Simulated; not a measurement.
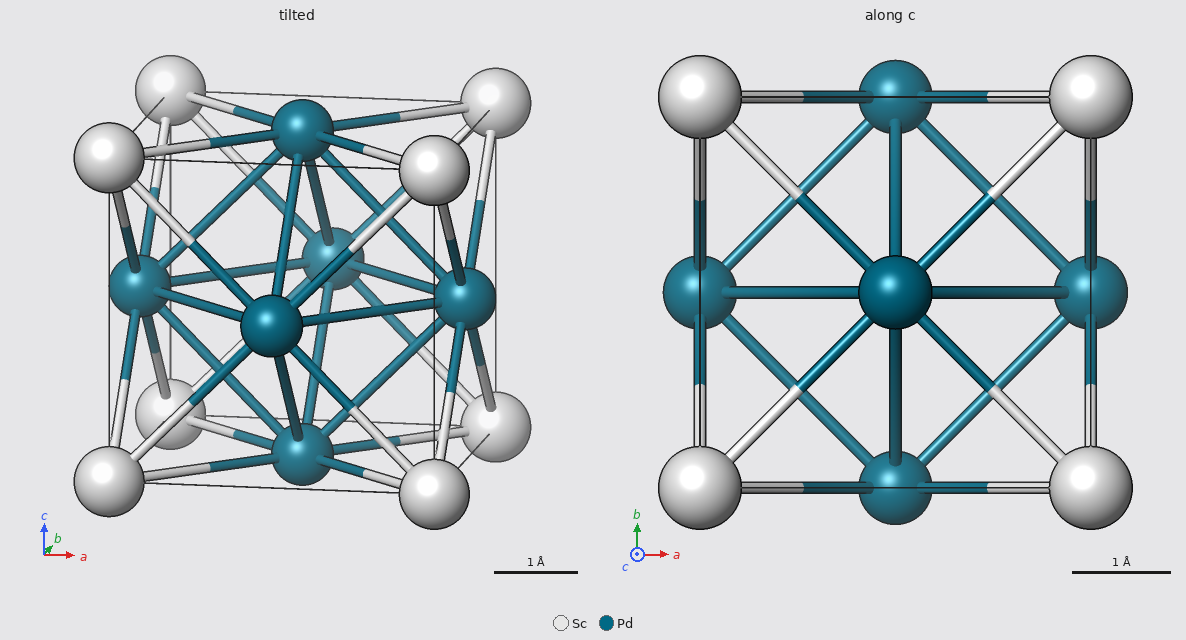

The image is a ball-and-stick drawing of a crystal, viewed slightly off an axis and along the c axis. The conventional unit cell is outlined; an atom on or near a face, edge or corner is repeated at each equivalent position.

ScPd₃, Cu₃Au (L1₂) type, space group Pm-3m (No. 221), a = 4.007 Å, b = 4.007 Å, c = 4.007 Å, α = 90.00°, β = 90.00°, γ = 90.00°. The initial geometry was a structure type known for this compound. Earlier steps of the study may have refined or changed the cell and positions. A calculation with the program used it as input.

This one geometry was computed with an electronic-structure code (DFT, plane waves, PAW) at five levels of theory: PBEsol, r2SCAN, PBE, LDA and PBE with spin-orbit coupling.

Which level gives the highest pressure at this volume, and what does that say about its equilibrium volume?

Highest: PBE (0.0 GPa) and PBE with spin-orbit coupling (0.0 GPa), which points to the largest equilibrium volume. Lowest, with the smallest volume: LDA (-12.1 GPa). Levels within 0.5 GPa of each other can't be told apart.

How does the band gap change with the level of theory?

All levels give a metal.

Collect the results in a table.

| level | cutoff (eV) | k-mesh of the run's cell | gap (eV) | pressure (GPa) |
| --- | --- | --- | --- | --- |
| PBEsol | 420 | 8×8×8 | metal | -7.3 |
| r2SCAN | 500 | 8×8×8 | metal | -3.8 |
| PBE | 420 | 8×8×8 | metal | 0.0 |
| LDA | 420 | 8×8×8 | metal | -12.1 |
| PBE with spin-orbit coupling | 420 | 8×8×8 | metal | 0.0 |

Gaps are taken on the k-mesh, the band path or extra points of each run.

Wall time of the runs with 4 atoms in the input: PBE single point, 2 s; LDA single point, 2.6 s; PBEsol single point, 2.7 s; r2SCAN single point, 8.2 s; PBE single point with spin-orbit coupling, 33 s. They ran on 2 threads of Arm Neoverse V1. Launch command: `dft run input.yaml --threads 2 --pin off --max-ram 2662MiB --backend cpu --events-out ev --progress --plain --runs-dir out`. Each time covers all that its run computed. The hosts were shared with other jobs. The program was a development build.
